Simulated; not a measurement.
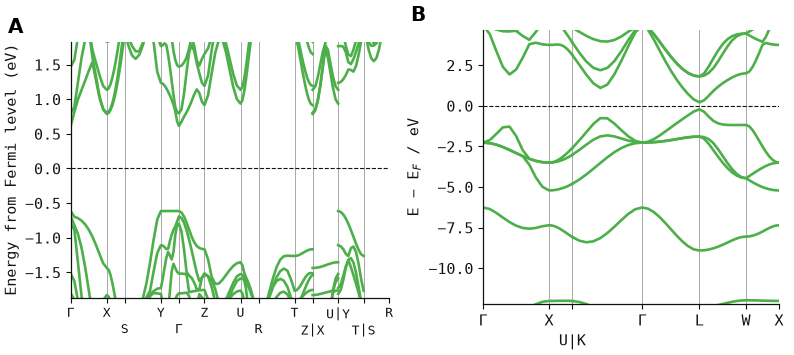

Two computed band structures (energies from the Fermi level, put mid-gap where there is a gap).

Match each plot to its system.
1. Al3InAs4, space group Pmm2, 8 atoms in the cell; PBE, the program
2. PbS, space group Fm-3m, 2 atoms in the cell, rocksalt type; PBE, the program

Answer. A is 1 (Al3InAs4: gap 1.2 eV, path Γ–X–S–Y–Γ–Z–U–R–T–Z|X–U|Y–T|S–R); B is 2 (PbS: gap 0.4 eV, path Γ–X–U|K–Γ–L–W–X).

Run times: of two timed runs behind this (PBE band structure), the shorter took 1.1 s of wall time and the longer 25 s, on 2 to 4 threads of Arm Neoverse V1 or Arm Neoverse V2. Shared hosts; development build.
